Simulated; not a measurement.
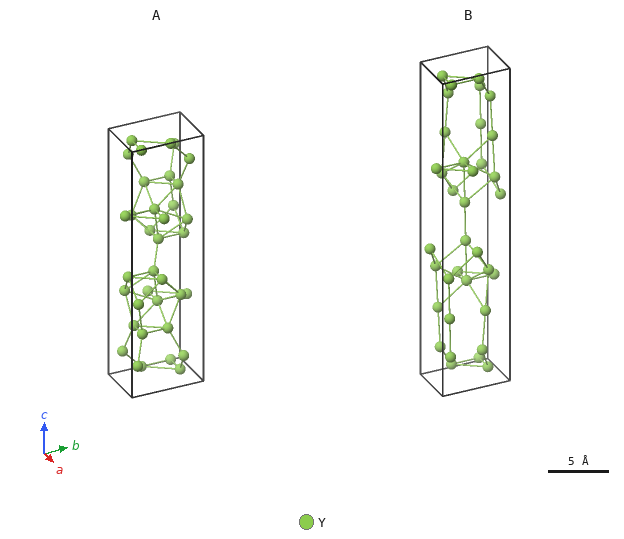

Two geometries of a crystal of Y (built on the alpha-boron_166 type) (coarse preliminary run), drawn at one scale. One is the start of a relaxation, the other its converged end. A ball-and-stick model of the conventional cell (3 times the calculation's cell), seen slightly off an axis. Lengths and directions refer to the drawn axes.

These are results of an electronic-structure code, DFT PBE, scalar-relativistic, plane waves, PAW, not measurements. Settings: plane-wave cutoff 420 eV; k-point mesh 3 × 3 × 3; occupations gaussian; smearing width 0.1 eV; no spin polarisation; cell and atoms relaxed; force threshold 0.04 eV/Å; at most 70 steps.

> Which geometry has the lower energy?

Structure B is the relaxed one. Case: alpha-boron type (R-3m, No. 166). The largest moves relative to the cell, 0.80 Å, are those of Y atoms. Cell: a = b 8.342 → 7.855 Å (−5.8 %), c 21.341 → 27.131 Å (+27.1 %). Volume +12.7 %. Near-neighbour distances that change, for instance: Y–Y 2.975 → 4.167 Å, Y–Y 2.835 → 3.403 Å, Y–Y 3.054 → 3.554 Å, Y–Y 3.065 → 3.314 Å. Near contacts open: Y–Y (2.97 → 4.17 Å). Bond angles that change, for instance: Y–Y–Y 129.2° → 179.8°, Y–Y–Y 107.0° → 89.1°, Y–Y–Y 124.0° → 127.5°. The space group stays R-3m (No. 166). After 8 accepted moves (9 points after the start) the energy has fallen by 8.609 eV per cell of the calculation. Largest force component: 2.3 eV/Å at the start, 0.019 eV/Å at the end. The pressure goes from 9.58 to −0.02 GPa. The SCF was repeated once at an unchanged geometry on a basis and grid sized afresh for the cell, which shifted the energy by 48.0 meV per cell of the calculation at most.

Time and hardware: the PBE cell relaxation behind this (12 atoms in its input) took 74 s of wall time on one thread (processor not recorded). The program was a development build.
